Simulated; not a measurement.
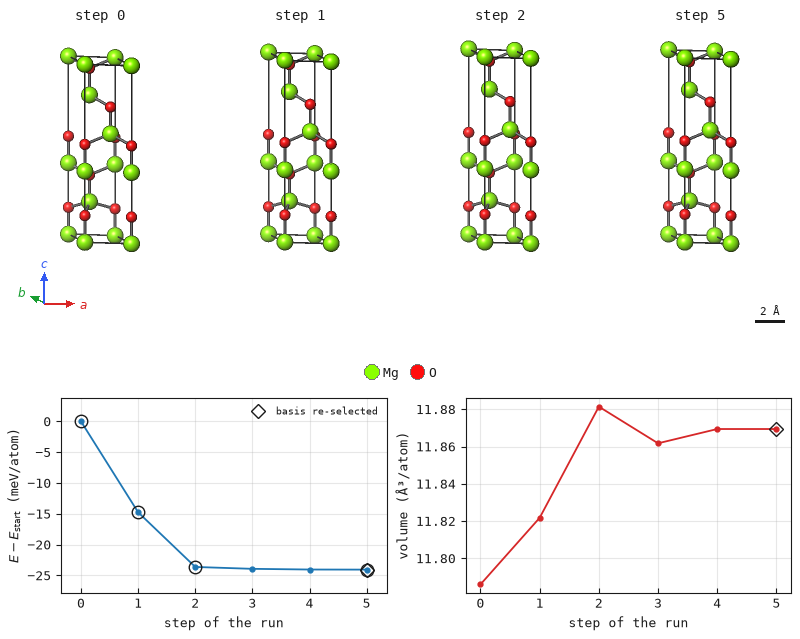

Frames of a relaxation of crystalline MgO (a generated structure, set up in P3m1), marked on the history of the run. A ball-and-stick model of the cell of the calculation, seen slightly off an axis.

Case: stacking ABACB.

All numbers below come from DFT r2SCAN, scalar-relativistic, plane waves, PAW. (plane-wave cutoff 500 eV; k-point mesh 12 × 12 × 2; occupations gaussian; smearing width 0.02 eV; no spin polarisation; cell and atoms relaxed; force threshold 0.01 eV/Å; at most 45 steps)

### What happens along the run?

The energy falls by 24.0 meV per atom in 4 accepted moves (5 points after the start). The largest force component goes from 1 to 0.0016 eV/Å. The pressure goes from 1.64 to 0.00 GPa. The SCF was repeated once at an unchanged geometry on a basis and grid sized afresh for the cell, which shifted the energy by less than 0.05 meV per atom at most. The largest move relative to the cell is that of a Mg atom, 0.034 Å along −c. Largest moves by element: Mg 0.034 Å, O 0.030 Å. The volume changes by +0.7 %, with a = b 3.289 → 3.243 Å (−1.4 %), c 12.583 → 13.034 Å (+3.6 %). Among the contacts that change: Mg–O 1.888 → 1.986 Å, Mg–O 2.000 → 1.972 Å. The space group stays P3m1 (No. 156). Energy changes below include the shifts from bases selected anew. From step 0 to 1: a Mg atom moves most (0.02 Å), volume +0.3 %, energy −14.7 meV per atom. From step 1 to 2: volume +0.5 %, energy −8.9 meV per atom. From step 2 to 5: volume −0.1 %, energy −0.4 meV per atom.

Run time: a run of the r2SCAN cell relaxation behind this (10 atoms in its input) took 3.2 min of wall time on one thread of Arm Neoverse V1, with a peak memory of 0.58 GiB. The command was `dft run input.yaml --threads 1 --pin off --max-ram 2560MiB --backend cpu --events-out ev --progress --plain --runs-dir out`. The host was shared, and the program was a development build.
